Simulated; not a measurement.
## Band-structure calculation, with input and output: AlGa₃N₄ (part 2 of 2)

Continued. System: AlGa₃N₄ (8 atoms in the cell). Method: DFT, HSE06, plane waves, PAW, no spin polarisation; cutoff 420 eV, 6×6×4 k-mesh, fixed occupations. The structure was built on a prototype by a generator; it need not be a known phase. The geometry comes from this level: r2SCAN.

Geometry of the input (Å; fractional positions):
```
5.8232  -1.5818  -0.0113
5.8232  1.5818  -0.0113
-2.5659  0.0000  4.8387
Al 1.0012  1.0012  0.3345
Ga 0.2514  0.2514  0.9190
N  0.8162  0.8162  0.1502
N  0.0614  0.0614  0.7216
Ga 0.5006  0.5006  0.8336
Ga 0.7493  0.7493  0.4153
N  0.3114  0.3114  0.6442
N  0.5585  0.5585  0.2317
```

## Output, continued
```
--- Forces (eV/Å), atoms counted from 1 ---
  atom   1  Al    -0.01488423     0.00000000     0.01956954
  atom   2  Ga     0.04171333    -0.00000000    -0.00093903
  atom   3  N     -0.02954360     0.00000000    -0.01546288
  atom   4  N     -0.01015419    -0.00000000     0.01874938
  atom   5  Ga    -0.00490466     0.00000000    -0.02558521
  atom   6  Ga     0.01906409    -0.00000000     0.03308516
  atom   7  N     -0.01586465     0.00000000    -0.01080980
  atom   8  N      0.01468629    -0.00000000    -0.01857013
  max |Σ_I F_I| component: 1.12e-4 eV/Å
--- Stress (GPa, compression-positive) ---
       -0.357791       0.000000      -0.152426
        0.000000      -0.047643       0.000000
       -0.152474       0.000000      -0.164674
  P = ⅓ Tr σ = -0.1900 GPa (-1.900 kbar)
--- Band table (eV; the first three rows and the last of 47) ---
  k-point 0: bands = ["-9.0175", "-8.4393", "-8.1838", "-7.9961", "-7.1913", "-7.1751", "-7.1601", "-7.1184", "-7.0989", "-7.0246", "-7.0011", "-6.9500", "-6.9425", "-6.8809", "-6.8736", "-6.8469", "-5.4740", "-5.4058", "-4.9538", "0.9297", "1.2937", "1.7248", "6.2090", "6.2261", "6.3970", "6.5346", "7.2155", "7.2408", "8.2723", "8.2828", "8.3073", "12.0369", "14.1577", "14.2303", "14.7522", "17.6701", "18.3557"]
  k-point 1: bands = ["-8.8374", "-8.4314", "-8.1978", "-8.0020", "-7.1655", "-7.1565", "-7.1182", "-7.1033", "-7.0978", "-7.0388", "-6.9979", "-6.9551", "-6.9377", "-6.8946", "-6.8792", "-6.8607", "-5.8564", "-5.5206", "-5.1393", "1.4410", "1.8840", "2.6248", "5.4624", "6.1319", "6.2013", "6.7701", "6.7870", "6.9991", "7.0411", "8.0014", "8.1272", "13.2197", "14.2840", "15.0382", "15.5321", "17.7723", "18.3580"]
  k-point 2: bands = ["-8.5895", "-8.4306", "-8.2425", "-8.0091", "-7.1540", "-7.1339", "-7.0959", "-7.0866", "-7.0530", "-7.0412", "-6.9701", "-6.9497", "-6.9375", "-6.8865", "-6.8654", "-6.7736", "-6.5566", "-5.5670", "-5.2502", "2.2647", "2.5944", "4.2158", "4.7370", "4.9574", "5.1360", "6.2539", "6.6169", "7.1510", "7.4767", "7.5397", "7.6742", "14.3624", "14.5804", "16.1453", "16.2782", "17.2753", "17.8199"]
  k-point 46: bands = ["-8.5679", "-8.5008", "-8.1913", "-7.9969", "-7.1698", "-7.1439", "-7.1125", "-7.0838", "-7.0503", "-7.0058", "-6.9731", "-6.9423", "-6.9413", "-6.8920", "-6.8609", "-6.7754", "-6.5750", "-5.4898", "-5.3273", "2.2880", "2.6848", "4.1764", "4.5489", "4.8895", "5.2043", "6.3325", "6.5551", "7.2603", "7.4022", "7.6020", "7.7251", "14.4633", "14.4978", "16.1562", "16.5669", "16.7045", "17.4362"]
```

## File rho_z.tsv
```
# z_ang	rho[e/angstrom^3]
# format = dft-planar-average/11
# lattice	5.823202635	-1.581827258	-0.011316725
# lattice	5.823202635	1.581827258	-0.011316725
# lattice	-2.565880154	0.000000000	4.838679223
# sites	8
# site	13	10.801755760	0.000000000	1.595730695
# site	31	0.569869815	0.000000000	4.441167559
# site	7	9.120020032	0.000000000	0.708309161
# site	7	-1.136411304	0.000000000	3.490328300
# site	31	3.691262639	0.000000000	4.021971824
# site	31	7.661251648	0.000000000	1.992528596
# site	7	1.973881966	0.000000000	3.109839790
# site	7	5.910601185	0.000000000	1.108318603
0.000000	4.461761e-1
0.136923	3.573101e-1
0.273846	3.515313e-1
0.410768	3.877595e-1
0.547691	4.402380e-1
0.684614	4.957877e-1
0.821537	5.473785e-1
0.958459	5.854208e-1
1.095382	5.993705e-1
1.232305	5.866036e-1
1.369228	5.539597e-1
1.506151	5.128128e-1
1.643073	4.812273e-1
1.779996	4.968143e-1
1.916919	6.106663e-1
2.053842	8.260866e-1
2.190765	1.025391e0
2.327687	1.038555e0
2.464610	8.409832e-1
2.601533	5.851519e-1
2.738456	4.139591e-1
2.875378	3.525771e-1
3.012301	3.632840e-1
3.149224	4.086667e-1
3.286147	4.662885e-1
3.423070	5.255400e-1
3.559992	5.798028e-1
3.696915	6.202947e-1
3.833838	6.435632e-1
3.970761	6.675377e-1
4.107683	7.362140e-1
4.244606	8.961529e-1
4.381529	1.133049e0
4.518452	1.334306e0
4.655375	1.400905e0
4.792297	1.378102e0
4.929220	1.336099e0
5.066143	1.213636e0
5.203066	9.548003e-1
5.339989	6.557729e-1
```

## File v_z.tsv
```
# z_ang	v_es[eV]	v_tot[eV]
# format = dft-planar-average/11
# xc	hse06
# density_cutoff_ev	1680
# datasets	Al=:simpson_from_first_knot:soft:fock:shift=0	Ga=:simpson_from_first_knot:soft:fock:shift=0	N=:simpson_from_first_knot:soft:fock:shift=0
# lattice	5.823202635	-1.581827258	-0.011316725
# lattice	5.823202635	1.581827258	-0.011316725
# lattice	-2.565880154	0.000000000	4.838679223
# sites	8
# site	13	10.801755760	0.000000000	1.595730695
# site	31	0.569869815	0.000000000	4.441167559
# site	7	9.120020032	0.000000000	0.708309161
# site	7	-1.136411304	0.000000000	3.490328300
# site	31	3.691262639	0.000000000	4.021971824
# site	31	7.661251648	0.000000000	1.992528596
# site	7	1.973881966	0.000000000	3.109839790
# site	7	5.910601185	0.000000000	1.108318603
0.000000	6.830806e0	-1.432951e0
0.136923	7.398173e0	-8.641618e-1
0.273846	7.572752e0	-7.559252e-1
0.410768	7.411554e0	-1.061972e0
0.547691	6.865582e0	-1.821584e0
0.684614	5.912979e0	-3.002861e0
0.821537	4.736647e0	-4.387579e0
0.958459	3.636158e0	-5.649016e0
1.095382	2.890636e0	-6.513888e0
1.232305	2.602289e0	-6.910050e0
1.369228	2.699171e0	-6.883999e0
1.506151	3.066548e0	-6.518199e0
1.643073	3.539839e0	-5.981706e0
1.779996	3.986609e0	-5.416742e0
1.916919	4.395992e0	-4.820539e0
2.053842	4.699732e0	-4.268740e0
2.190765	4.867211e0	-3.834192e0
2.327687	5.088449e0	-3.346306e0
2.464610	5.525175e0	-2.722193e0
2.601533	6.191699e0	-2.000015e0
2.738456	6.906976e0	-1.282606e0
2.875378	7.371229e0	-8.703770e-1
3.012301	7.504235e0	-8.788344e-1
3.149224	7.288144e0	-1.290527e0
3.286147	6.654771e0	-2.161853e0
3.423070	5.660640e0	-3.409152e0
3.559992	4.490108e0	-4.816982e0
3.696915	3.429243e0	-6.080985e0
3.833838	2.743034e0	-6.918150e0
3.970761	2.488245e0	-7.280638e0
4.107683	2.540363e0	-7.278291e0
4.244606	2.784710e0	-7.023376e0
4.381529	3.101853e0	-6.657492e0
4.518452	3.429759e0	-6.234709e0
4.655375	3.767788e0	-5.747279e0
4.792297	4.035771e0	-5.275753e0
4.929220	4.272647e0	-4.797533e0
5.066143	4.655120e0	-4.155863e0
5.203066	5.236449e0	-3.318004e0
5.339989	6.007215e0	-2.349908e0
```

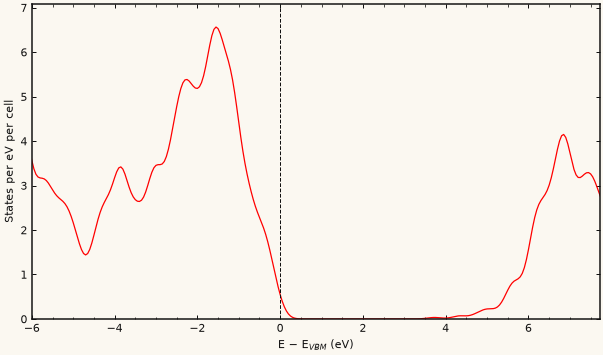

Figure 1. Density of states (the curve is built from the levels of the k mesh with Gaussians 0.4 eV wide, which also blur the band edges), with energies from the valence-band top. There is a gap of 3.73 eV on the k-point mesh. Small ripples come from the finite k-point mesh.

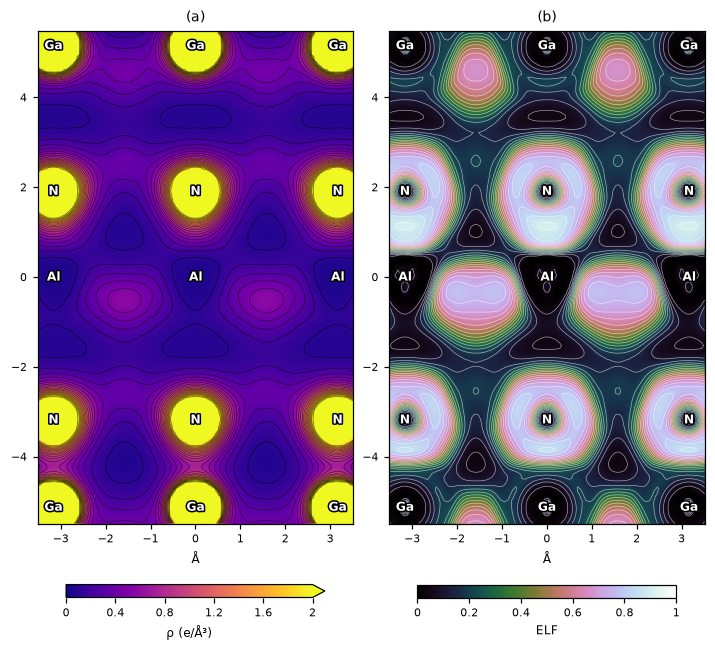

Figure 2. (a) valence charge density (pseudo); (b) ELF on the (101̄) plane of the conventional cell. Atoms in the plane: Al, N and Ga. Ga–N (1.94 Å): ρ at the midpoint is about 0.75 e/Å³; the ELF is about 0.50 at the midpoint. Away from the nuclei the density in this plane falls to 0.06 e/Å³ at its lowest. In a PAW calculation such maps are meaningful between the atoms, not at the nuclei.

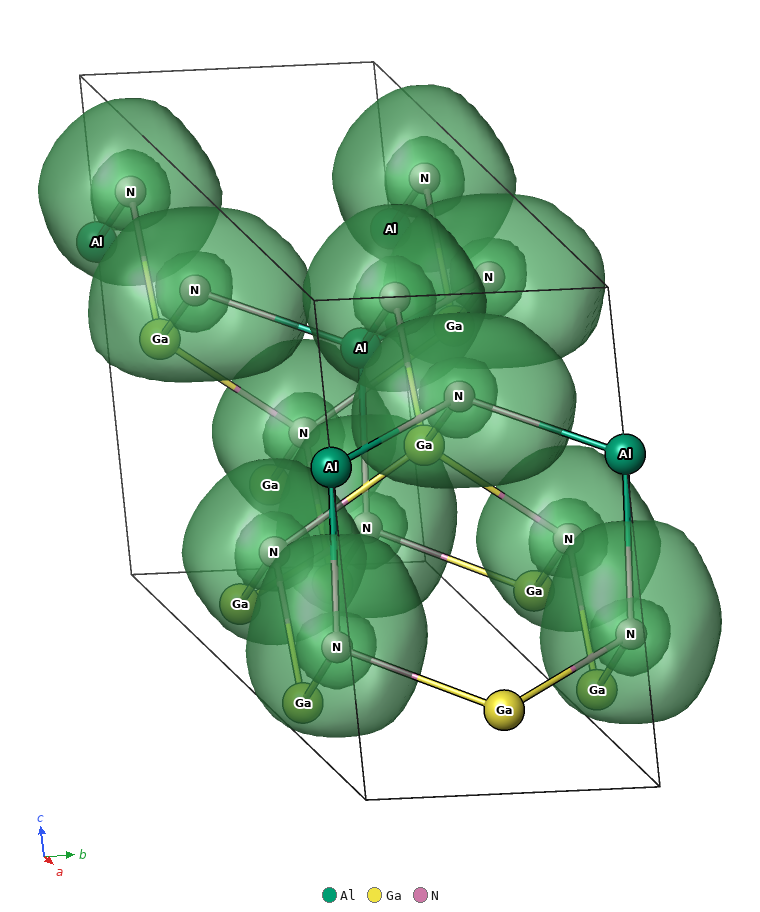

Figure 3. Isosurface of the ELF at 0.65 (green), seen slightly off an axis. Only the valence region is drawn (cores and ρ < 0.01 e/Å³ removed). Sticks mark near contacts. The outline is the cell set on symmetry axes. Values along some short contacts: Al–N (1.89 Å): the ELF peaks at about 0.90 between the atoms (a shared but strongly polarised pair). Ga–N (1.93 Å): the ELF is about 0.50 at the midpoint.

## Summary

| quantity | value |
| --- | --- |
| outcome | converged |
| space group (tolerance 0.01 Å) | Cm (8) |
| electrons treated | 62 |
| free energy | −13429.9085 eV |
| Fermi energy | 8.307 eV |
| gap on the k-point mesh | 3.73 eV |
| pressure | −0.19 GPa |
| largest force (length of the vector) | 0.042 eV/Å |
| wall time | 3.2 min (CPU time 12 min) |
| peak memory | 3.7 GiB |

## Remarks

The program warns: the exchange loop's threshold is looser than advised for the stress; the SCF threshold is looser than advised for the printed stress.

Hardware: 4 threads of Arm Neoverse V2. The host was shared with other jobs. The program was a development build.
